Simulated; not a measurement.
# Run report: C, geometry relaxation

The run: geometry relaxation of C (Ia-3d, 12 atoms in the cell). Method and program: DFT PBE, scalar-relativistic, plane waves, PAW, no spin polarisation.

The structure was made by a generator, so it may or may not be a known phase. Figures and captions count atoms from 1; the log counts them from 0 in places.

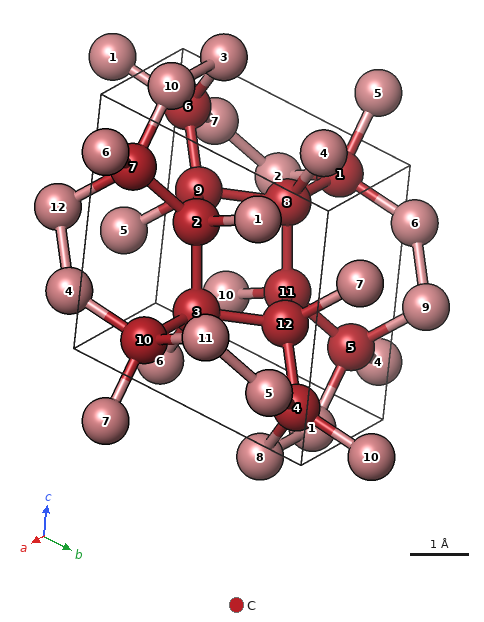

*The starting structure (ball-and-stick view of the cell of the calculation, seen slightly off an axis; neighbours outside the cell are drawn fainter; atoms are numbered from 1 in the order of the input).*

Results in brief:

- outcome: converged
- space group (tolerance 0.01 Å): Ia-3d (230)
- electrons treated: 48
- free energy: −2998.9845 eV
- Fermi energy: 13.410 eV
- gap on the k-point mesh: 1.93 eV
- pressure: 0.05 GPa
- final volume: 69.14 Å³
- largest force (length of the vector) at the end: under 0.001 eV/Å
- final cell: a = 4.478 Å, b = 4.478 Å, c = 4.478 Å, α = 109.47°, β = 109.47°, γ = 109.47°
- hardware: 1 thread of Intel Xeon @ 2.90GHz (Ice Lake), 64 GiB of memory available, shared host
- wall time: 7.8 s
- peak memory: 0.42 GiB

Input file:
```yaml
crystal:
  lattice:
    - [-2.5853777068, 2.5853777068, 2.5853777068]
    - [2.5853777068, -2.5853777068, 2.5853777068]
    - [2.5853777068, 2.5853777068, -2.5853777068]
  atoms:
    - { symbol: C, position: [0.125, 0.75, 0.875] }
    - { symbol: C, position: [0.75, 0.375, 0.625] }
    - { symbol: C, position: [0.625, 0.375, 0.25] }
    - { symbol: C, position: [0.75, 0.875, 0.125] }
    - { symbol: C, position: [0.125, 0.875, 0.25] }
    - { symbol: C, position: [0.25, 0.125, 0.875] }
    - { symbol: C, position: [0.875, 0.125, 0.75] }
    - { symbol: C, position: [0.375, 0.625, 0.75] }
    - { symbol: C, position: [0.375, 0.25, 0.625] }
    - { symbol: C, position: [0.875, 0.25, 0.125] }
    - { symbol: C, position: [0.25, 0.625, 0.375] }
    - { symbol: C, position: [0.625, 0.75, 0.375] }
basis:
  ecutwfc: 420
kpoints:
  mp_grid: { grid: [8, 8, 8] }
hamiltonian:
  xc: pbe
scf:
  occupations: { method: gaussian, width: 0.02 }
output:
  forces: true
  stress: true
  eigenvalues: true
  write_density: true
  write_potential: true
  elf: true
  volumetric_format: npy
relax:
  adjacent_minimum: "off"
  f_tol: 0.01
  max_steps: 80
  cell: { stress_tol: 0.05 }
```

Command:
```bash
dft run input.yaml --threads 1 --pin off --max-ram 2048MiB --backend cpu --events-out ev --progress --plain --runs-dir out
```

Log:
```
Engine: dft, x86_64-unknown-linux-gnu
Pseudopotentials: kind: paw
Pseudopotential: C, paw, valence charge 4, recommended cutoff 420 eV (normal), C.paw
Functional definition: PBE
  parameter kappa = 0.804
  parameter beta = 0.06672455060314922
  exchange = pbe_x(kappa = kappa, mu = beta*pi^2/3)
  correlation = pbe_c(beta = beta)
Crystal: 12 atoms, lattice volume = 69.124 Å³
Basis set: ecut = 420 eV, 1409 PW (Γ), exchange–correlation on 60×60×60 points (8 copies of the dense FFT grid, shifted against one another)
Bands: 36, of which v1, the nominal top of the filled ones, is band 24 counted from 1 (23 counted from 0)
Symmetry: 48 space group operations
Space group: Ia-3d (ITA 230), of the structure as read, at distance tolerance 4.1e-5 Å
k-points: 29 of 512
Non-local potential: C, projectors of the file, l = 0: 2, l = 1: 2, l = 2: 1
PAW form: soft (Blöchl's): semilocal exchange-correlation on the pseudo side does not see the compensation charge
PAW one-centre angular grid: C, 110 points (default); XC on 64 Gauss nodes
Initial density: superposition of atomic densities (neutral atoms: chi_scale 0, normalization atom), corrected by the library's trained network
Initial wavefunctions: pseudopotential atomic-orbital guess
Functional: x = pbe(κ = 0.804, μ = 0.2195149727645171), c = pbe(β = 0.06672455060314922)
SCF iter   1: F=—  HF=-2998.990060 eV  |F-HF|=—  |Δ(HF+E_count)|=         —  Δρ=1.04e-2  dr2=3.03e-2  ethr=1.77e-3  ⟨swp⟩=5.7  Hψ=4430  notcnv=0  defer=45
preconditioner: auto → Resta (q_TF=auto, 2.567 Å⁻¹)  ε∞=5.0  [insulator: Δε(μ)=1.965 eV  Ē_g=15.471 eV  σ=0.020 eV  W_gap=1.00  n_scr=18 (ndim 8)  ℏωp=30.9 eV  f_vac=0.000  D(μ)=0.00/eV (n_scr^D=0)  ε∞_Penn≈5.0]
SCF iter   2: F=—  HF=-2998.985889 eV  |F-HF|=—  |Δ(HF+E_count)|=   4.17e-3  Δρ=5.63e-3  dr2=9.33e-3  ethr=6.30e-5  ⟨swp⟩=2.0  Hψ=1443  notcnv=0  defer=181
SCF iter   3: F=—  HF=-2998.984559 eV  |F-HF|=—  |Δ(HF+E_count)|=   1.33e-3  Δρ=3.83e-4  dr2=3.27e-5  ethr=1.94e-5  ⟨swp⟩=3.0  Hψ=1717  notcnv=0  defer=181
SCF iter   4: F=—  HF=-2998.984578 eV  |F-HF|=—  |Δ(HF+E_count)|=   1.87e-5  Δρ=5.99e-5  dr2=2.20e-6  ethr=6.82e-8  ⟨swp⟩=2.0  Hψ=1559  notcnv=0  defer=181
iter 5 did not close the SCF: its close was put off for the readings that it lacked (scf_convergence_deferred on its scf_iter line)
SCF iter   5: F=-2998.984577 eV  HF=-2998.984577 eV  |F-HF|=2.80e-8  |Δ(HF+E_count)|=   1.13e-7  Δρ=1.02e-5  dr2=2.98e-8  ethr=4.58e-9  ⟨swp⟩=2.9  Hψ=1585  notcnv=0  defer=181
SCF iter   6: F=-2998.984577 eV  HF=-2998.984577 eV  |F-HF|=3.27e-10  |Δ(HF+E_count)|=   3.06e-8  Δρ=7.74e-7  dr2=1.74e-10  ethr=6.21e-11  ⟨swp⟩=11.7  Hψ=6539  notcnv=0
SCF 1 converged in 6 iterations: F = -2998.984577 eV  dr2 = 1.74e-10
  greatest PAW one-centre occupation: 0.644 electrons in one spin orbital (limit 2), on the C atom at site 11 (counted from 0), in its partial waves of l = 0
relax step   1: F+E_penalty+E_count = -2998.98457743 eV  Δ(F+E_penalty+E_count) = +0.000e0 eV  max|allowed force component| = 7.529e-17 eV/Å  Δτ_max = 0.0000 Å  P = +0.114 GPa  Ω = 69.124 Å³  (6 SCF iters, dr2 threshold 1.00e-7 eV, accepted)
Crystal: 12 atoms, lattice volume = 69.136 Å³
Initial density: handed on by an earlier stage of this run
Initial wavefunctions: those handed on with the density
iter 1 solved again at ethr=1.87e-9 eV; its pass at ethr=3.10e-3 eV (dr2=9.00e-7 eV) is discarded
SCF iter   1: F=—  HF=-2998.984528 eV  |F-HF|=—  |Δ(HF+E_count)|=         —  Δρ=3.90e-5  dr2=8.69e-7  ethr=1.87e-9  ⟨swp⟩=1.8  Hψ=3368  notcnv=0
preconditioner: auto → Resta (q_TF=auto, 2.567 Å⁻¹)  ε∞=5.0  [insulator: Δε(μ)=1.930 eV  Ē_g=15.463 eV  σ=0.020 eV  W_gap=1.00  n_scr=18 (ndim 8)  ℏωp=30.9 eV  f_vac=0.000  D(μ)=0.00/eV (n_scr^D=0)  ε∞_Penn≈5.0]
SCF iter   2: F=—  HF=-2998.984510 eV  |F-HF|=—  |Δ(HF+E_count)|=   1.84e-5  Δρ=2.14e-5  dr2=2.72e-7  ethr=1.81e-9  ⟨swp⟩=1.0  Hψ=1044  notcnv=0
SCF iter   3: F=-2998.984510 eV  HF=-2998.984510 eV  |F-HF|=2.03e-9  |Δ(HF+E_count)|=   8.51e-8  Δρ=2.27e-6  dr2=1.95e-9  ethr=6.78e-11  ⟨swp⟩=6.3  Hψ=5963  notcnv=0
SCF 2 converged in 3 iterations: F = -2998.984510 eV  dr2 = 1.95e-9
relax step   2: F+E_penalty+E_count = -2998.98450979 eV  Δ(F+E_penalty+E_count) = +6.764e-5 eV  max|allowed force component| = 9.630e-17 eV/Å  Δτ_max = 0.0000 Å  P = +0.044 GPa  Ω = 69.136 Å³  energy of the carried Pulay correction = -7.336e-5 eV  (3 SCF iters, dr2 threshold 3.26e-8 eV, accepted)
Initial wavefunctions: pseudopotential atomic-orbital guess (no wavefunctions were taken with the density)
iter 1 solved again at ethr=4.60e-9 eV; its pass at ethr=3.10e-3 eV (dr2=2.21e-6 eV) is discarded
SCF iter   1: F=—  HF=-2998.984528 eV  |F-HF|=—  |Δ(HF+E_count)|=         —  Δρ=2.28e-6  dr2=1.96e-9  ethr=4.60e-9  ⟨swp⟩=4.1  Hψ=7963  notcnv=0
preconditioner: auto → Resta (q_TF=auto, 2.567 Å⁻¹)  ε∞=5.0  [insulator: Δε(μ)=1.931 eV  Ē_g=15.463 eV  σ=0.020 eV  W_gap=1.00  n_scr=18 (ndim 8)  ℏωp=30.9 eV  f_vac=0.000  D(μ)=0.00/eV (n_scr^D=0)  ε∞_Penn≈5.0]
SCF iter   2: F=—  HF=-2998.984510 eV  |F-HF|=—  |Δ(HF+E_count)|=   1.78e-5  Δρ=1.44e-6  dr2=7.95e-10  ethr=4.09e-12  ⟨swp⟩=2.2  Hψ=1746  notcnv=0
SCF iter   3: F=-2998.984510 eV  HF=-2998.984510 eV  |F-HF|=6.37e-12  |Δ(HF+E_count)|=  8.96e-10  Δρ=1.51e-7  dr2=5.34e-12  ethr=1.00e-12  ⟨swp⟩=5.5  Hψ=4908  notcnv=0
SCF 3 converged in 3 iterations: F = -2998.984510 eV  dr2 = 5.34e-12
  greatest PAW one-centre occupation: 0.644 electrons in one spin orbital (limit 2), on the C atom at site 9 (counted from 0), in its partial waves of l = 0
relax step   3: F+E_penalty+E_count = -2998.98450979 eV  Δ(F+E_penalty+E_count) = -2.128e-10 eV  max|allowed force component| = 5.101e-17 eV/Å  Δτ_max = 0.0000 Å  P = +0.046 GPa  Ω = 69.136 Å³  stress off target by 4.55e-2 GPa  SCF on the basis re-selected at this cell (its energy is not comparable with the rows above)  (3 SCF iters)
```

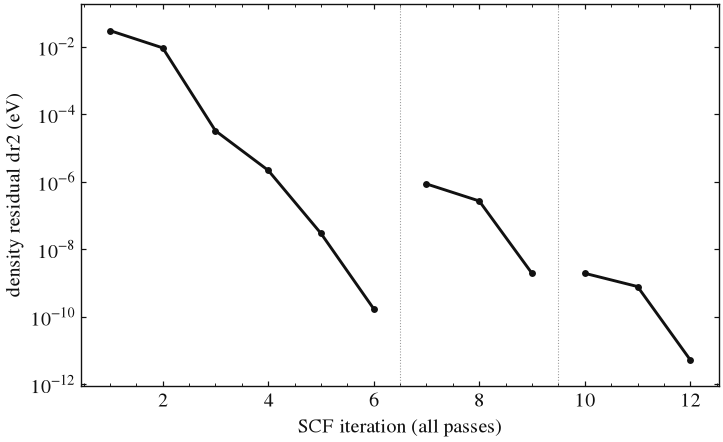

*Convergence of the self-consistent field: density residual dr2 against the SCF iteration. The dotted lines part the SCF passes of the relaxation: geometry steps, rejected trials and re-solves on a re-selected basis.*

The passes take 6, 3 and 3 iterations.

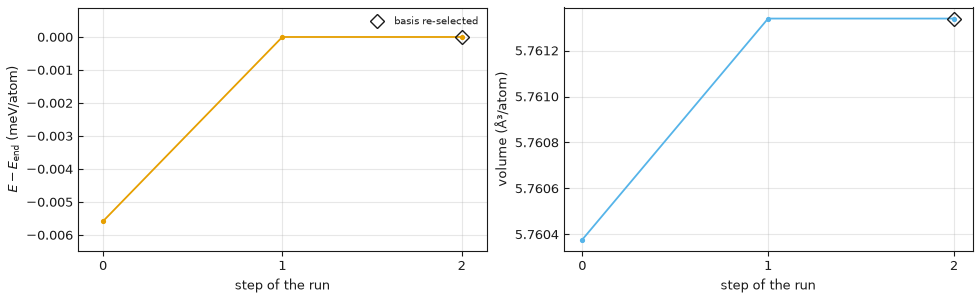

*Progress of the relaxation, step by step (the first geometry is step 0 here and step 1 in the log).*

No atom moves by more than 0.005 Å. The lattice vectors keep their values. The space group stays Ia-3d (No. 230). After 1 geometry step the energy has risen by next to nothing (0.0 meV per atom). All forces vanish by symmetry, so only the cell relaxes. The pressure goes from 0.11 to 0.05 GPa. A last SCF at the same geometry on a re-selected plane-wave basis shifts the energy by next to nothing (0.0 meV per atom).

```
basis re-selected at this cell: Δ(F+E_penalty+E_count) = -2.128e-10 eV, ΔP = +0.001 GPa vs the last step (what re-selecting the basis moved, of the pressure what is left beyond the Pulay correction that the steps carried, after the strain that the cell walked since its last selection, with what the two solves' SCF thresholds leave and, on support functions, any second-order correction that the steps lacked; it is no measure of the basis error at this ecutwfc). This SCF's stress stands 4.55e-2 GPa from its target on what of the cell is left free (relax.cell.stress_tol is 5.00e-2 GPa) and its largest allowed force component is 5.10e-17 eV/Å (relax.f_tol is 1.00e-2 eV/Å): within both
SCF converged after 3 iterations
Free energy (F): -2998.984510 eV
Harris-Foulkes:  -2998.984510 eV  (|F-HF|=6.37e-12)
Internal energy: -2998.984510 eV  (E = F + TS)
E sigma→0 (E₀):  -2998.984510 eV
Fermi energy:    13.409705 eV
--- Per-component energies (eV) ---
  E_band       = 215.625729
  E_kinetic    = 1088.969752
  E_local      = -682.791774  (includes V_loc(G=0)·N_el)
  E_nonlocal   = 319.913994
  E_hartree    = 142.862993
  E_xc         = -580.114156
  E_vxc        = -719.997452  (∫ρ·V_xc dr)
  E_paw        = -1187.699641  (= ΣΔE_a)
  E_vpaw       = -76.194935  (= ΣTr[D̂ρ^β])
  E_aug_tail   = 0.000113  (compensation charges beyond the density's cutoff)
  E_ewald      = -2100.125792
  E_smearing   = -0.000000  (= −TS)
  E_closure    = -0.000000  (closes the sum)
  Σ components = -2998.984510   (vs F -2998.984510, Δ=0.00e0)
--- Forces (eV/Å), atoms counted from 1 ---
  atom   1  C     -0.00000000     0.00000000    -0.00000000
  atom   2  C     -0.00000000    -0.00000000    -0.00000000
  atom   3  C      0.00000000    -0.00000000    -0.00000000
  atom   4  C      0.00000000    -0.00000000     0.00000000
  atom   5  C     -0.00000000    -0.00000000     0.00000000
  atom   6  C      0.00000000     0.00000000    -0.00000000
  atom   7  C      0.00000000    -0.00000000     0.00000000
  atom   8  C     -0.00000000     0.00000000     0.00000000
  atom   9  C      0.00000000    -0.00000000    -0.00000000
  atom  10  C      0.00000000    -0.00000000     0.00000000
  atom  11  C     -0.00000000     0.00000000     0.00000000
  atom  12  C     -0.00000000    -0.00000000     0.00000000
  max |Σ_I F_I| component: 7.09e-17 eV/Å
--- Stress (GPa, compression-positive) ---
        0.045534       0.000000      -0.000000
       -0.000000       0.045534       0.000000
       -0.000000       0.000000       0.045534
  P = ⅓ Tr σ = 0.0455 GPa (0.455 kbar)
--- Band table (eV; the first three rows and the last of 29) ---
  k-point 0: bands = ["-8.1764", "-0.7470", "-0.7470", "-0.6241", "-0.6241", "-0.6241", "-0.0178", "-0.0178", "-0.0178", "2.1716", "2.1716", "2.1716", "4.5622", "7.0009", "7.0009", "7.0009", "8.7283", "8.7283", "11.5655", "11.5655", "11.5655", "12.4443", "12.4443", "12.4443", "14.3749", "18.6456", "18.6456", "18.6456", "20.1650", "20.1650", "22.6799", "22.6799", "22.6799", "22.7310", "22.7310", "22.8692"]
  k-point 1: bands = ["-8.0383", "-1.8433", "-1.3712", "-1.2325", "-0.7578", "-0.3004", "0.0501", "0.3949", "0.8030", "2.4848", "2.6375", "3.0734", "5.0080", "6.1145", "6.4042", "7.0320", "9.0754", "9.5923", "11.1026", "11.1113", "11.2868", "12.1196", "12.2890", "12.2920", "14.7809", "18.6715", "18.7787", "18.8877", "19.8441", "20.0449", "21.8892", "22.0049", "22.3071", "22.4428", "22.5001", "22.7026"]
  k-point 2: bands = ["-7.6252", "-3.3813", "-1.9086", "-1.8396", "-1.0096", "-0.7680", "0.7772", "0.8452", "1.9896", "3.3645", "3.5377", "4.6946", "4.9054", "5.3593", "6.2195", "7.1066", "9.4449", "9.6924", "10.0780", "10.4944", "10.7987", "11.6867", "11.7289", "11.8840", "15.7568", "18.7866", "18.8481", "18.9058", "19.0462", "20.2084", "20.9730", "21.4878", "21.6613", "21.7592", "22.1666", "22.5590"]
  k-point 28: bands = ["-3.8775", "-3.8775", "-3.8775", "-3.8775", "-3.8775", "-3.8775", "4.4884", "4.4884", "4.4884", "4.4884", "4.4884", "4.4884", "4.7556", "4.7556", "7.9601", "7.9601", "7.9601", "7.9601", "11.1475", "11.1475", "11.1475", "11.1475", "11.1475", "11.1475", "17.0538", "17.0538", "17.0538", "17.0538", "17.0538", "17.0538", "21.3638", "21.3638", "21.3638", "21.3638", "21.3638", "21.3638"]
--- Relaxed structure (2 steps of the walk, 2 accepted, 1 SCFs on fresh bases) ---
  F+E_penalty+E_count = -2998.98450979 eV   max|allowed force component| = 5.101e-17 eV/Å   (the final SCF, on the basis selected at the relaxed cell)
  cell:  # Å, volume = 69.1361 Å³
    - [-2.585522027250907, 2.585522027250907, 2.585522027250907]
    - [2.585522027250907, -2.585522027250907, 2.585522027250907]
    - [2.585522027250907, 2.585522027250907, -2.585522027250907]
  atoms:
    - { symbol: C, position: [0.12500000000000006, 0.7500000000000001, 0.8750000000000002] }
    - { symbol: C, position: [0.75, 0.375, 0.625] }
    - { symbol: C, position: [0.625, 0.37500000000000006, 0.25] }
    - { symbol: C, position: [0.7500000000000001, 0.8750000000000001, 0.125] }
    - { symbol: C, position: [0.125, 0.875, 0.24999999999999994] }
    - { symbol: C, position: [0.25, 0.1250000000000001, 0.8750000000000001] }
    - { symbol: C, position: [0.8750000000000002, 0.12499999999999996, 0.7500000000000002] }
    - { symbol: C, position: [0.375, 0.625, 0.75] }
    - { symbol: C, position: [0.375, 0.25, 0.625] }
    - { symbol: C, position: [0.8750000000000002, 0.2500000000000001, 0.1250000000000001] }
    - { symbol: C, position: [0.24999999999999997, 0.625, 0.375] }
    - { symbol: C, position: [0.625, 0.75, 0.375] }
```

Trajectory as extended XYZ (Å, eV, eV/Å), 3 frames, from step=1 to step=3:
```
12
Lattice="-2.5854 2.5854 2.5854 2.5854 -2.5854 2.5854 2.5854 2.5854 -2.5854" Properties=species:S:1:pos:R:3:forces:R:3 step=1 energy=-2998.98458 pressure_GPa=0.11
C     3.8781    0.6463    0.0000    0.0000   0.0000   0.0000
C     0.6463    2.5854    1.2927    0.0000   0.0000   0.0000
C     0.0000    1.2927    1.9390    0.0000   0.0000   0.0000
C     0.6463    0.0000    3.8781    0.0000   0.0000   0.0000
C     2.5854   -1.2927    1.9390    0.0000   0.0000   0.0000
C     1.9390    2.5854   -1.2927    0.0000   0.0000   0.0000
C     0.0000    3.8781    0.6463    0.0000   0.0000   0.0000
C     2.5854    1.2927    0.6463    0.0000   0.0000   0.0000
C     1.2927    1.9390    0.0000    0.0000   0.0000   0.0000
C    -1.2927    1.9390    2.5854    0.0000   0.0000   0.0000
C     1.9390    0.0000    1.2927    0.0000   0.0000   0.0000
C     1.2927    0.6463    2.5854    0.0000   0.0000   0.0000
12
Lattice="-2.5855 2.5855 2.5855 2.5855 -2.5855 2.5855 2.5855 2.5855 -2.5855" Properties=species:S:1:pos:R:3:forces:R:3 step=2 energy=-2998.98451 pressure_GPa=0.04
C     3.8783    0.6464    0.0000    0.0000   0.0000   0.0000
C     0.6464    2.5855    1.2928    0.0000   0.0000   0.0000
C     0.0000    1.2928    1.9391    0.0000   0.0000   0.0000
C     0.6464    0.0000    3.8783    0.0000   0.0000   0.0000
C     2.5855   -1.2928    1.9391    0.0000   0.0000   0.0000
C     1.9391    2.5855   -1.2928    0.0000   0.0000   0.0000
C     0.0000    3.8783    0.6464    0.0000   0.0000   0.0000
C     2.5855    1.2928    0.6464    0.0000   0.0000   0.0000
C     1.2928    1.9391    0.0000    0.0000   0.0000   0.0000
C    -1.2928    1.9391    2.5855    0.0000   0.0000   0.0000
C     1.9391    0.0000    1.2928    0.0000   0.0000   0.0000
C     1.2928    0.6464    2.5855    0.0000   0.0000   0.0000
12
Lattice="-2.5855 2.5855 2.5855 2.5855 -2.5855 2.5855 2.5855 2.5855 -2.5855" Properties=species:S:1:pos:R:3:forces:R:3 step=3 energy=-2998.98451 pressure_GPa=0.05
C     3.8783    0.6464    0.0000    0.0000   0.0000   0.0000
C     0.6464    2.5855    1.2928    0.0000   0.0000   0.0000
C     0.0000    1.2928    1.9391    0.0000   0.0000   0.0000
C     0.6464    0.0000    3.8783    0.0000   0.0000   0.0000
C     2.5855   -1.2928    1.9391    0.0000   0.0000   0.0000
C     1.9391    2.5855   -1.2928    0.0000   0.0000   0.0000
C     0.0000    3.8783    0.6464    0.0000   0.0000   0.0000
C     2.5855    1.2928    0.6464    0.0000   0.0000   0.0000
C     1.2928    1.9391    0.0000    0.0000   0.0000   0.0000
C    -1.2928    1.9391    2.5855    0.0000   0.0000   0.0000
C     1.9391    0.0000    1.2928    0.0000   0.0000   0.0000
C     1.2928    0.6464    2.5855    0.0000   0.0000   0.0000
```

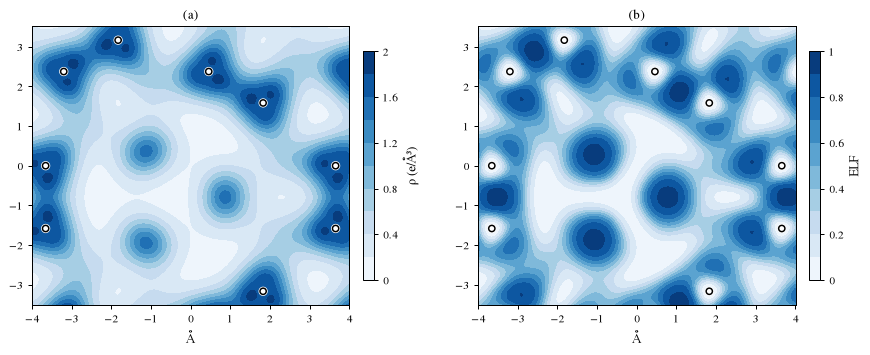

*(a) valence electron density; (b) ELF on the (111) plane of the conventional cell. Circles mark the nuclei in the plane (C).*

The section cuts through C sites. C–C (1.58 Å): ρ at the midpoint is about 1.5 e/Å³; the ELF peaks at about 0.95 between the atoms, which marks a covalent bond. Away from the nuclei the density in this plane falls to 0.1 e/Å³ at its lowest. The plotted fields are those of the smooth pseudo-waves, so they aren't physical inside the PAW spheres.

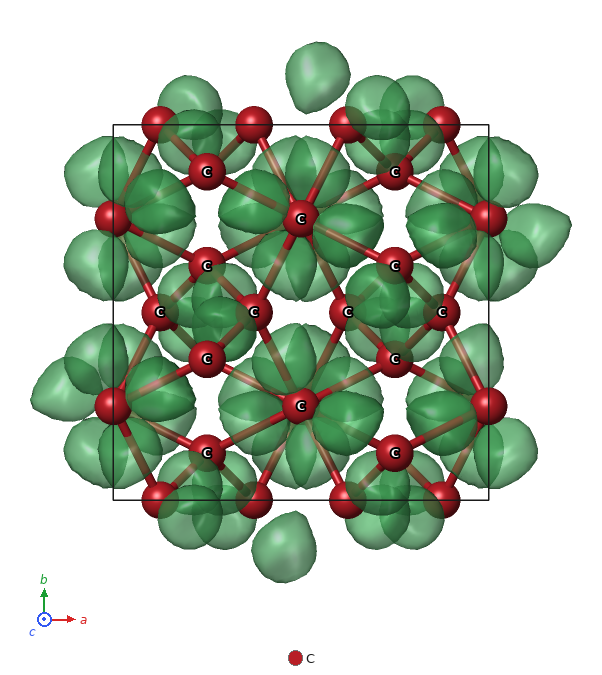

*Isosurface of the ELF at 0.75 (green), seen along the c axis. Only the valence region is drawn (cores and ρ < 0.01 e/Å³ removed). Sticks mark near contacts. The outline is the cell set on symmetry axes.*

The ELF exceeds this value in 48 regions between bonded C–C atoms (shared pairs), counted in one cell of 24 atoms.
